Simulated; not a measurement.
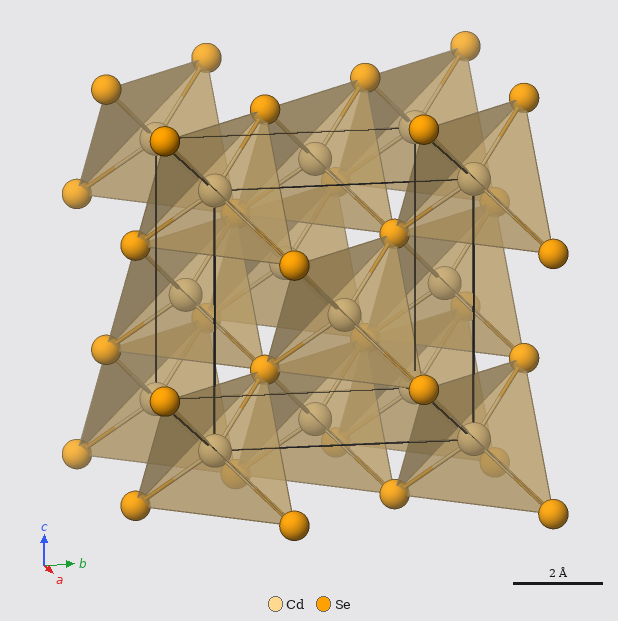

Polyhedral representation of a periodic structure, projected slightly off an axis. The edges of the conventional unit cell are marked. Some atoms of the next cells are drawn as well.

CdSe, zinc blende (sphalerite type), space group F-43m (No. 216), a = 6.013 Å, b = 6.013 Å, c = 6.013 Å, α = 90.00°, β = 90.00°, γ = 90.00°. The initial geometry was a structure type filled with these elements by a generator (whether the compound takes this form wasn't checked). The cell was then strained or its atoms displaced on purpose. It was run through an electronic-structure code as a DFT input.

This one geometry was computed with an electronic-structure code (DFT, plane waves, PAW) at four levels of theory: HSE06, r2SCAN with spin-orbit coupling, r2SCAN and PBE. It was relaxed with r2SCAN and then strained.

### How does the band gap change with the level of theory?

PBE: a gap of 0.68 eV, direct; r2SCAN with spin-orbit coupling: a gap of 1.06 eV, direct; r2SCAN: a gap of 1.17 eV, direct; HSE06: a gap of 1.63 eV, direct.

### Collect the results in a table.

| level | cutoff (eV) | k-mesh of the run's cell | gap (eV) | pressure (GPa) |
| --- | --- | --- | --- | --- |
| HSE06 | 420 | 6×6×6 | 1.63 | 3.8 |
| r2SCAN with spin-orbit coupling | 500 | 8×8×8 | 1.06 | 3.5 |
| r2SCAN | 500 | 8×8×8 | 1.17 | 3.5 |
| PBE | 420 | 8×8×8 | 0.68 | 5.0 |

Gaps are taken on the k-mesh or band path of each run.

Cost: 4 timed runs behind this (inputs of 2 atoms) needed 1.5 to 29 s of wall time each, on 2 threads of AMD EPYC 7R13 (Zen 3), plus one NVIDIA H100 GPU for 2 of the runs. Among them: PBE single point, 1.5 s on 2 threads; r2SCAN single point, 3.4 s on 2 threads; HSE06 single point, 29 s on one NVIDIA H100 GPU, with 2 threads. Each time covers all that its run computed. The hosts were shared, and the program was a development build.
